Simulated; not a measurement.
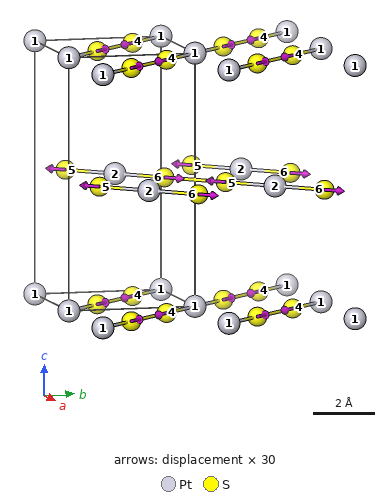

This is a relaxation of crystalline PtS$_{2}$ (a generated structure, set up in P4_2/mnm) (coarse preliminary run). The starting structure is drawn; purple arrows show the displacements (the part carried along by the change of the cell is left out), 30 times their true length.

A ball-and-stick model of the cell of the calculation, repeated 2 × 2 × 1 with one cell outlined, seen slightly off an axis.

Computed with DFT PBE, scalar-relativistic, plane waves, PAW.

Input file:
```yaml
crystal:
  lattice:
    - [4.29350694, 0.0, 0.0]
    - [0.0, 4.29350694, 0.0]
    - [0.0, 0.0, 8.40105661]
  atoms:
    - { symbol: Pt, position: [0.0, 0.0, 0.0] }
    - { symbol: Pt, position: [0.5, 0.5, 0.5] }
    - { symbol: S, position: [0.69142684, 0.30857316, 0.0] }
    - { symbol: S, position: [0.30857316, 0.69142684, 0.0] }
    - { symbol: S, position: [0.19142684, 0.19142684, 0.5] }
    - { symbol: S, position: [0.80857316, 0.80857316, 0.5] }
basis:
  ecutwfc: 420
kpoints:
  mp_grid: { grid: [4, 4, 2] }
hamiltonian:
  xc: pbe
scf:
  occupations: { method: gaussian, width: 0.1 }
  lower_state_search: "off"
output:
  forces: true
  stress: true
  eigenvalues: true
relax:
  adjacent_minimum: "off"
  f_tol: 0.04
  max_steps: 70
  cell: { stress_tol: 0.4 }
```

Run as
```bash
dft run input.yaml --threads 1 --pin off --max-ram 2560MiB --backend cpu --events-out ev --progress --plain --runs-dir out
```

**Atoms of which element are displaced furthest, and by how much?**

Sulfur: up to 0.026 Å, against 0.000 Å for platinum.

**Describe the change and its energy.**

The largest moves relative to the cell, 0.026 Å, are those of S3, S4, S5 and S6. S6 goes along [1 1 0]. Pt stays in place. The volume changes by −25.9 %, with a = b 4.294 → 5.510 Å (+28.3 %), c 8.401 → 3.779 Å (−55.0 %). Among the contacts that change: Pt1–S5 4.358 → 2.391 Å, S3–S4 2.325 → 2.931 Å, Pt1–S3 1.874 → 2.431 Å. New near contacts form: Pt1–S5 (4.36 → 2.39 Å), Pt1–S6 (4.36 → 2.39 Å), Pt2–S3 (4.36 → 2.39 Å), Pt2–S4 (4.36 → 2.39 Å). The space group stays P4_2/mnm (No. 136). Over 21 accepted moves (24 points after the start) the energy falls by 1823 meV per atom. Largest force component: 7.8 eV/Å at the start, 0.033 eV/Å at the end. The pressure goes from 31.20 to 0.15 GPa. The line search rejected the trial step at point 17 of the run, counted from 0. At 2 points the geometry stayed and the basis and grid were re-selected for the new cell (energy shift of 53.7 meV per atom at most each time). Cost: 99 s on 1 thread of Arm Neoverse V2, on a shared host, peak memory 0.4 GiB.

Limits of the set-up: the k-point mesh may be coarse for a cell with partly filled bands; without a dispersion correction the spacing of layers or molecules that only dispersion holds together is unreliable.
